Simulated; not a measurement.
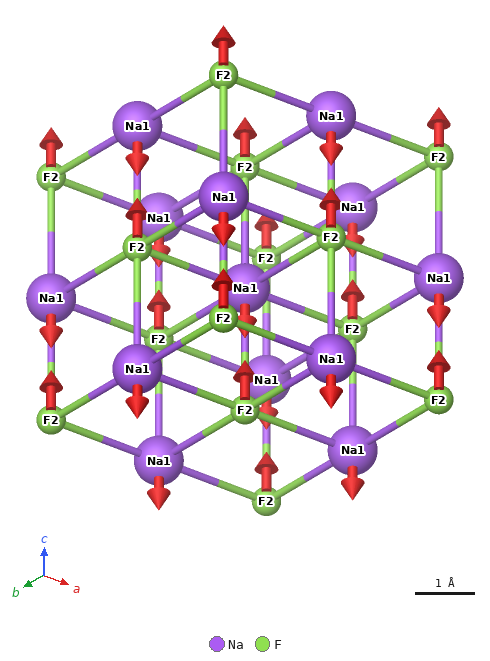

The lowest optical mode of crystalline NaF (a generated structure), space group Fm-3m (No. 225), at the zone centre. The red arrows are the displacements of the atoms (eigenvector over the root of the mass), of arbitrary overall length and sign. The picture is a ball-and-stick view of the conventional cell (4 times the calculation's cell), seen from a free direction. Lengths and directions refer to the drawn axes.

Computed with DFT PBE, scalar-relativistic, plane waves, PAW. Settings: plane-wave cutoff 420 eV; k-point mesh 8 × 8 × 8; occupations fixed; no spin polarisation.

Frequencies are those without the non-analytic (LO–TO) term.

Is this crystal at a minimum with respect to the drawn distortion?

Answer. Yes: this softest mode has a real frequency, and so have all others here. That speaks for this wave vector alone: the rest of the zone isn't judged here. This is the T₁u mode (triply degenerate; one member of the set is drawn) at 224 cm⁻¹, the only optical level, infrared-active by symmetry. The F sublattice moves against the Na sublattice, along c; it stretches short F–Na bonds (2.35 Å); the kinetic energy is shared as F 55 %, Na 45 %. Its infrared intensity is 6.9 (D/Å)²/amu for the set. The value is the transverse one; the longitudinal partner lies at 389 cm⁻¹.

Cost: the PBE phonon run behind this took 2 min (wall time) on one thread of Arm Neoverse V1, with a peak memory of 0.6 GiB. Launch command: `dft run input.yaml --threads 1 --pin off --max-ram 2560MiB --backend cpu --events-out ev --progress --plain --runs-dir out`. The host was shared, and the program was a development build.
